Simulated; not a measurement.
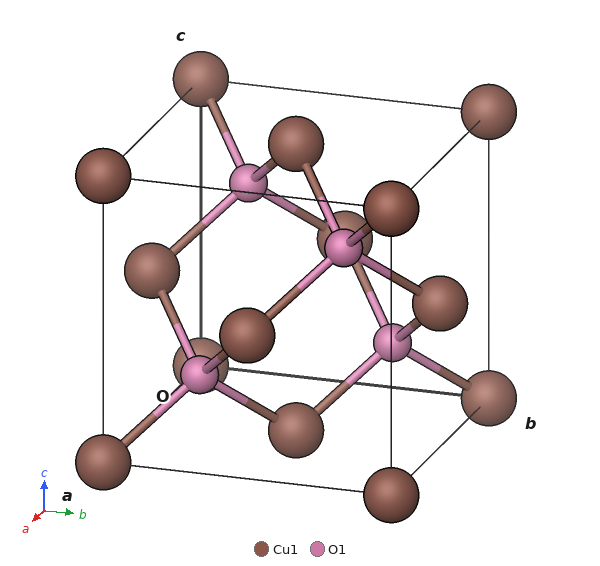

One unit cell; atoms that symmetry makes equivalent share a colour (atoms on faces, edges and corners are repeated). Crystal: CuO, coordinates from a relaxation with DFT, PAW plane waves, pbe+U, spin-orbit; the starting structure was generated, so it need not be a known form of this composition. Symmetry computed with spglib at a tolerance of 0.002 Å; standard conventional cell.

a = 4.557 Å, b = 4.557 Å, c = 4.557 Å, α = 90.00°, β = 90.00°, γ = 90.00°; space group No. 216, F-43m.

One atom of each site: Cu1 (0, 1/2, 1/2); O1 (1/4, 3/4, 1/4).

Give the multiplicity, Wyckoff letter and site symmetry of each site.

| site | Wyckoff | symmetry |
| --- | --- | --- |
| Cu1 | 4a | -43m |
| O1 | 4d | -43m |

How many free positional parameters does the structure have?

0: Cu1 0, O1 0.

Timing: the run behind this (2 atoms in its input) took 4.8 min of wall time on 2 threads of AMD EPYC 7R43 (Zen 3), with a peak memory of 0.76 GiB. The host was shared, and the program was a development build.
